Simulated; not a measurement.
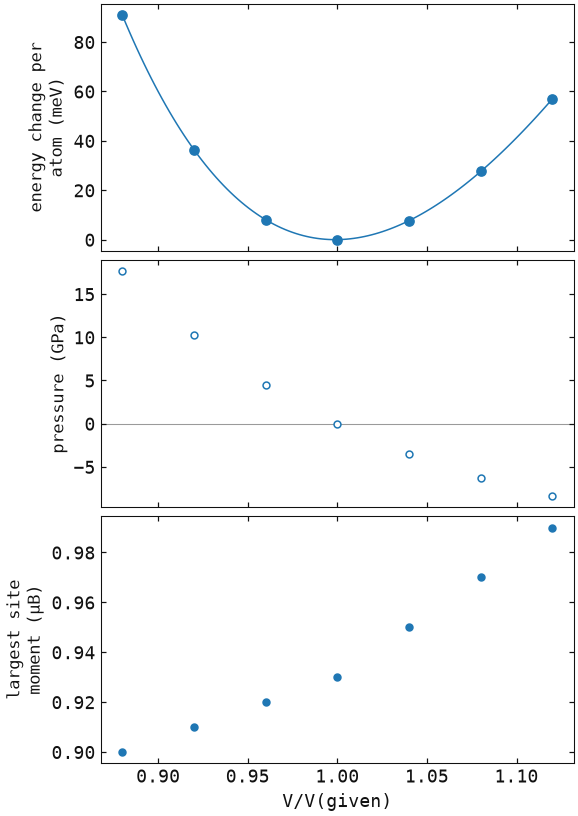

Plotted: energy change per atom, pressure and largest site moment against V/V(given) for Ni, space group Fd-3m (No. 227).

Cell as given: a = 3.554 Å, b = 3.554 Å, c = 3.554 Å, α = 60.00°, β = 60.00°, γ = 60.00°; 2 atoms.

Computed with an electronic-structure code: plane-wave DFT, scalar-relativistic PAW made under PBE with cores redone for the functional, no dispersion; the given relaxed cell is scaled uniformly, energy at zero smearing counts from the unscaled cell, pressure at the given Fermi-Dirac smearing is positive in compression. Level: r2SCAN, spin-polarised. The state reached is ferromagnetic.

wave cutoff 500 eV; smearing width 0.05 eV; k mesh 12×12×12.

V(given) is 15.87 Å³/atom.

> What equilibrium volume and bulk modulus follow from the curve?

A third-order Birch–Murnaghan fit gives V0 = 15.85 Å³/atom, B0 = 99.5 GPa and B′ = 5.3.

> What does the pressure do across the range?

It falls from 17.62 GPa at V/V(given) 0.88 to −8.37 GPa at 1.12, and changes sign near 1.00.

> Read off the course of the largest site moment.

It rises from 0.90 μB at V/V(given) 0.88 to 0.99 μB at 1.12.

Limits of the calculation: search for a lower magnetic state is off.

Cost: 7 timed runs behind this (r2SCAN equation of state; inputs of 2 atoms) needed 27 to 53 s of wall time each (median 42 s), on one thread of Intel Xeon Platinum 8259CL (Skylake/Cascade Lake). Launch command: `dft run input.yaml --threads 1 --pin off --max-ram 3584MiB --backend cpu --events-out ev --progress --plain --runs-dir out`. The hosts were shared, and the program was a development build.
